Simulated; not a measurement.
The input:

```
crystal:
  lattice:
    - [0.0, 5.093145, 0.0]
    - [5.093145, 0.0, 0.0]
    - [2.546573, 2.546573, -5.571541]
  atoms:
    - { symbol: Ca, position: [0.875, 0.625, 0.75] }
    - { symbol: Ca, position: [0.125, 0.375, 0.25] }
    - { symbol: Cr, position: [0.375, 0.125, 0.75] }
    - { symbol: Cr, position: [0.625, 0.875, 0.25] }
    - { symbol: O, position: [0.70276, 0.35746, 0.5812] }
    - { symbol: O, position: [0.85746, 0.71604, 0.0812] }
    - { symbol: O, position: [0.21604, 0.06134, 0.5812] }
    - { symbol: O, position: [0.56134, 0.20276, 0.0812] }
    - { symbol: O, position: [0.29724, 0.64254, 0.4188] }
    - { symbol: O, position: [0.14254, 0.28396, 0.9188] }
    - { symbol: O, position: [0.78396, 0.93866, 0.4188] }
    - { symbol: O, position: [0.43866, 0.79724, 0.9188] }
  symmetry: { tolerance: 0.0003 }
kpoints:
  mp_grid: { grid: [6, 6, 6], shift: [0, 0, 0] }
  band_path:
    path:
      - [0.0, 0.0, 0.0]
      - [0.5, 0.5, 0.5]
      - [0.5, 0.5, 0.75]
      - [0.5, 0.0, 0.5]
      - [0.0, 0.0, 0.0]
      - [0.0, 0.0, 0.5]
      - [0.39554447, 0.0, 0.69777224]
      - [0.60445553, 0.0, 0.30222776]
      - [0.0, 0.0, 0.0]
      - [0.5, 0.5, 0.5]
      - [0.60445553, 0.39554447, 0.5]
    npoints: 6
magnetization:
  spin_polarized: false
scf:
  occupations: { method: fermi_dirac }
  lower_state_search: "off"
  max_iter: 200
hamiltonian:
  pseudopotentials: { kind: paw }
  xc: r2scan
basis:
  ecutwfc: 500
  fft_grid_basis: typed
output:
  forces: true
  stress: true
  eigenvalues: true
  bader: true
  populations: true
  elf: true
  write_potential: true
  volumetric_format: npy
  dos:
    e_range: [-12, 8]
    de: 0.05
    projected: { site_lists: { Ca: [Ca], Cr: [Cr], O: [O] } }
checkpoint:
  read: saved_state
```

Predict the main features of the band structure. The path is Γ–X–P–N–Γ–M–S–S0–Γ–X–R.

A semiconductor. The gap along this path is 1.73 eV and direct: both edges lie at Γ. Two bands meet at the valence-band top at Γ: it is doubly degenerate (spin aside). The next level lies only 0.20 eV lower. The top valence band spans 0.5 eV and the lowest conduction band 0.4 eV. The direct gaps are 2.22 eV at S0, 2.22 eV at S and 2.13 eV at M.

The structure was built from a prototype or by substitution, so it need not be a known phase. The atoms aren't at rest in this cell (largest force 3.1 eV/Å), so the relaxed material can differ. The cell is at −11 GPa in this functional.

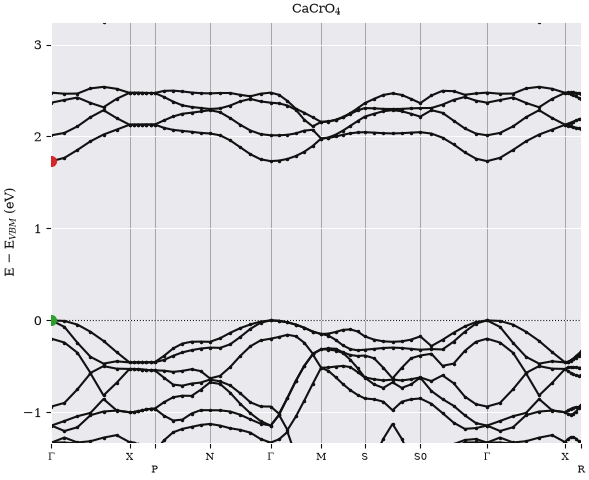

Band structure. Energies are counted from the top of the valence band. The path runs straight from each named point to the next. The path has few k points, so lines between them are rough.

The run behind this (12 atoms in its input) took 3.8 min on one thread (processor not recorded). The program was a development build.
